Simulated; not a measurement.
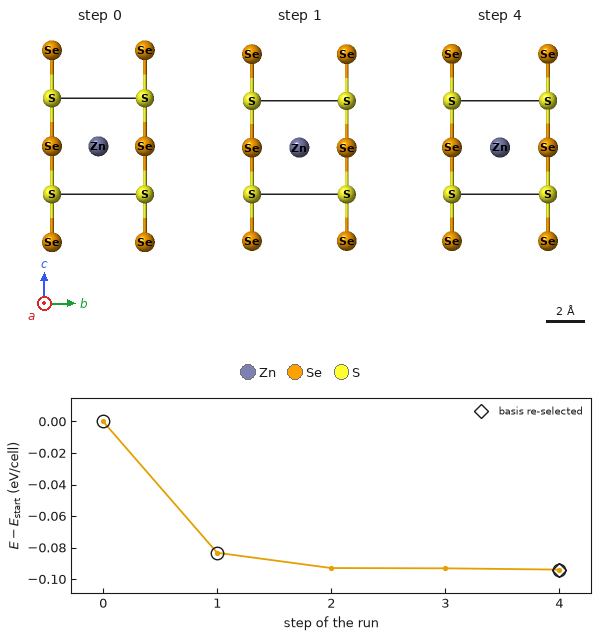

Frames of a relaxation of crystalline Zn2SeS (a generated structure, set up in P4/mmm), marked on the history of the run. Style: ball-and-stick. Shown: the cell of the calculation, along the a axis.

Level of theory: DFT PBE, scalar-relativistic, plane waves, PAW.

Input
```yaml
crystal:
  lattice:
    - [4.9797241081, 0.0, 0.0]
    - [0.0, 4.9797241081, 0.0]
    - [0.0, 0.0, 5.144910742]
  atoms:
    - { symbol: Zn, position: [0.5, 0.0, 0.5] }
    - { symbol: Zn, position: [0.0, 0.5, 0.5] }
    - { symbol: Se, position: [0.0, 0.0, 0.5] }
    - { symbol: S, position: [0.0, 0.0, 0.0] }
basis:
  ecutwfc: 420
kpoints:
  mp_grid: { grid: [10, 10, 10] }
hamiltonian:
  xc: pbe
scf:
  occupations: { method: gaussian, width: 0.1 }
output:
  forces: true
  stress: true
  eigenvalues: true
relax:
  adjacent_minimum: "off"
  f_tol: 0.01
  max_steps: 80
  cell: { stress_tol: 0.05 }
```

Run as
```bash
dft run input.yaml --threads 1 --pin off --max-ram 2560MiB --backend cpu --events-out ev --progress --plain --runs-dir out
```

What happens along the run?

After 3 accepted moves (4 points after the start) the energy has fallen by 94.0 meV per cell of the calculation. All forces vanish by symmetry, so only the cell relaxes. The pressure goes from 0.79 to 0.00 GPa. At 1 point the geometry stayed and the basis and grid were re-selected for the new cell (energy shift of 0.8 meV per cell of the calculation at most each time). The atoms keep their places relative to the cell (all moves are under 0.005 Å). The volume changes by +4.2 %, with a = b 4.980 → 5.149 Å (+3.4 %), c 5.145 → 5.016 Å (−2.5 %). Near-neighbour distances that change, for instance: Se3–S4 2.572 → 2.508 Å. The space group stays P4/mmm (No. 123). Energy changes below include the shifts from bases selected anew. From step 0 to 1: volume +1.2 %, energy −83.3 meV per cell of the calculation. From step 1 to 4: volume +3.0 %, energy −10.7 meV per cell of the calculation.

Limits of the set-up: without a dispersion correction the spacing of layers or molecules that only dispersion holds together is unreliable.

Cost: the PBE cell relaxation behind this (4 atoms in its input) took 1.7 min of wall time on one thread of Intel Xeon Platinum 8488C (Sapphire Rapids), with a peak memory of 0.72 GiB. The host was shared, so the time is rough. The program was a development build.
